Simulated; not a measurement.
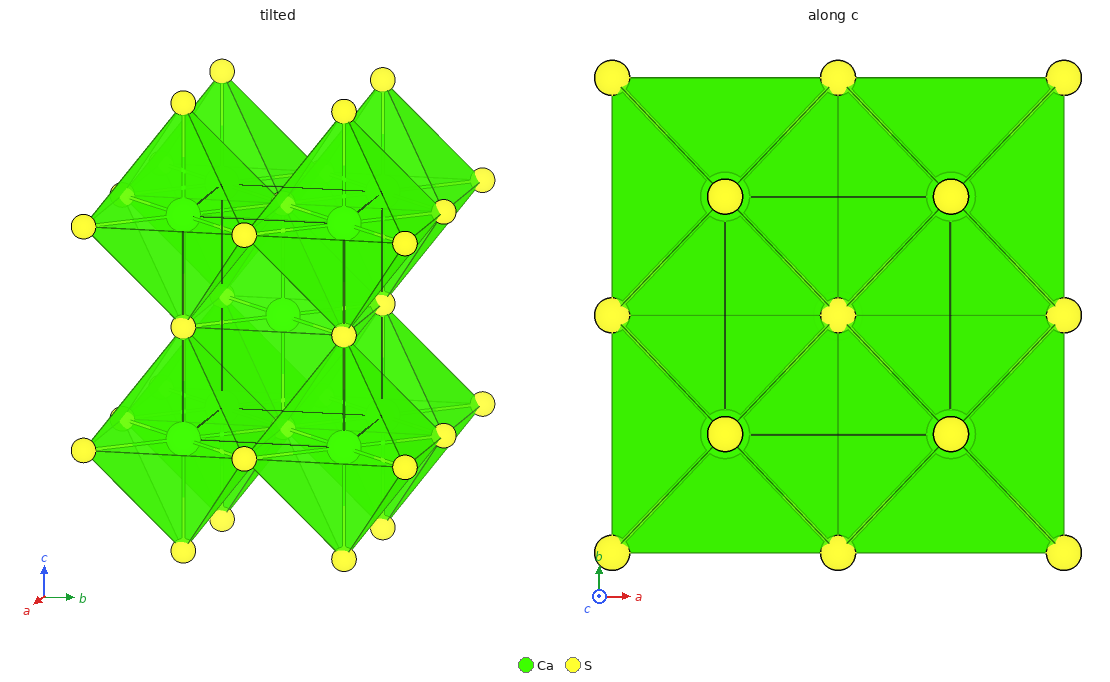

Shown here is a polyhedral view of the crystal, taken slightly off an axis and along the c axis. One conventional unit cell is framed, with atoms on its boundary repeated. Some atoms of the next cells are drawn as well.

CaS, space group Immm (No. 71), a = 3.927 Å, b = 4.128 Å, c = 5.696 Å, α = 90.00°, β = 90.00°, γ = 90.00°. The structure was taken from a structure type filled with these elements by a generator (whether the compound takes this form wasn't checked). The cell was then strained or its atoms displaced on purpose. It was run through an electronic-structure code as a DFT input.

This one geometry was computed with an electronic-structure code (DFT, plane waves, PAW) at three levels of theory: r2SCAN, HSE06 and PBE. It was relaxed with r2SCAN and then strained.

How does the band gap change with the level of theory?

PBE: a gap of 2.22 eV, indirect; r2SCAN: a gap of 2.65 eV, indirect; HSE06: a gap of 3.25 eV, indirect.

Collect the results in a table.

| level | cutoff (eV) | k-mesh of the run's cell | gap (eV) | pressure (GPa) |
| --- | --- | --- | --- | --- |
| r2SCAN | 500 | 8×8×8 | 2.65 | 0.0 |
| HSE06 | 420 | 6×6×6 | 3.25 | 0.1 |
| PBE | 420 | 8×8×8 | 2.22 | 0.5 |

Gaps are taken on the k-mesh, the band path or extra points of each run.

Wall-clock times with 2 atoms in the input: PBE single point, 0.78 s; r2SCAN single point, 1.7 s; HSE06 single point, 18 s. They ran on 4 threads of Intel Xeon 6975P-C (Granite Rapids). Each time covers all that its run computed. The hosts were shared, so the times are rough. The program was a development build.
